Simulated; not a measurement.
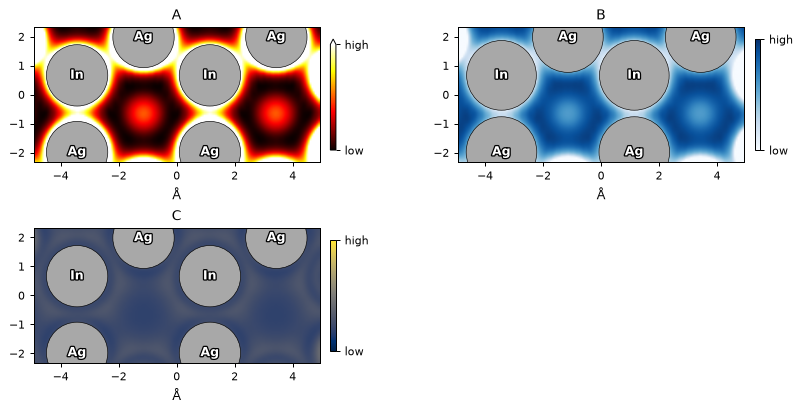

InAg$_{2}$: 3 fields on the (001) plane of the conventional cell, with unlabelled colour scales. Grey discs cover the atomic cores.

Space group P6₃/mmc; built by placing these elements on a known structure type; computed pressure about 11 GPa in this cell.

The calculation used DFT, PAW plane waves, PBEsol.

Question: Match the panels to the quantities (electron localisation function, electrostatic potential energy of an electron and valence pseudo-density).

Answer: Panel A: valence pseudo-density. Panel B: electrostatic potential energy of an electron (low next to the atoms, rising into the space between them). Panel C: electron localisation function. From the grid: In–Ag (2.64 Å): ρ is about 0.35 e/Å³ halfway; the ELF is about 0.25 at the midpoint (no shared electron pair shows on this line).

Run time: the run behind this (6 atoms in its input) took 37 s of wall time on 2 threads of Intel Xeon Platinum 8488C (Sapphire Rapids), with a peak memory of 0.61 GiB. The host was shared, and the program was a development build.
